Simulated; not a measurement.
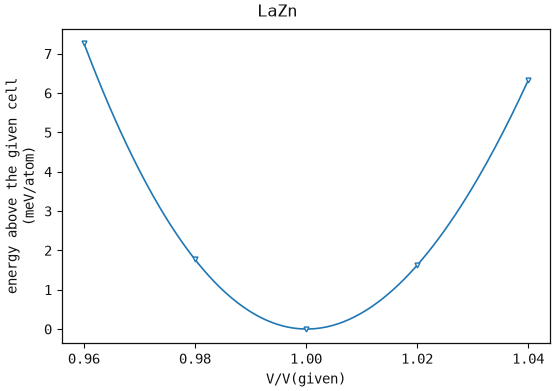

How it was computed, with an electronic-structure code: plane-wave density functional theory, PAW datasets, Gaussian smearing 0.05 eV: equation of state, the given zero-pressure cell scaled in volume with shape and atoms relaxed (as far as symmetry leaves them free). Level: r2SCAN with rVV10, no spin polarisation. The state reached is without moments.

- exact exchange fraction: 0
- fraction rule: fixed
- exchange screening: 0 1/Å
- wave cutoff: 500 eV
- k mesh: 8×8×8

The given structure:
```cif
data_structure
_symmetry_space_group_name_H-M 'P 1'
_symmetry_Int_Tables_number 1
_cell_length_a 3.7352
_cell_length_b 3.7352
_cell_length_c 3.7352
_cell_angle_alpha 90.000
_cell_angle_beta 90.000
_cell_angle_gamma 90.000
_cell_volume 52.11
loop_
_atom_site_label
_atom_site_type_symbol
_atom_site_fract_x
_atom_site_fract_y
_atom_site_fract_z
_atom_site_occupancy
La1 La 0.00000 0.00000 0.00000 1
Zn1 Zn 0.50000 0.50000 0.50000 1
```

Figure. Energy above the given cell against V/V(given) for LaZn, space group Pm-3m (No. 221) (cell built by us, not taken from a database).

V(given) is 26.06 Å³/atom.

The energy above the given cell is 7.27 meV/atom at V/V(given) 0.96 and 6.32 meV/atom at 1.04; the lowest computed point is at V/V(given) 1.00 (0.00 meV/atom), and no other minimum shows. The bulk modulus is 52 GPa. The bulk modulus pressure slope is 3.71. The gap on the k mesh is 0 eV.

Limits of the calculation: no spin-orbit coupling, which matters for these elements.

Timing: 5 of the runs behind this (inputs of 2 atoms) needed 1.7 to 1.9 s of wall time each (median 1.8 s), on 4 threads of Arm Neoverse V2. Launch command: `dft run input.yaml --threads 4 --pin off --max-ram 6144MiB --backend cpu --events-out ev --progress --plain --runs-dir out`. The hosts were shared, and the program was a development build.
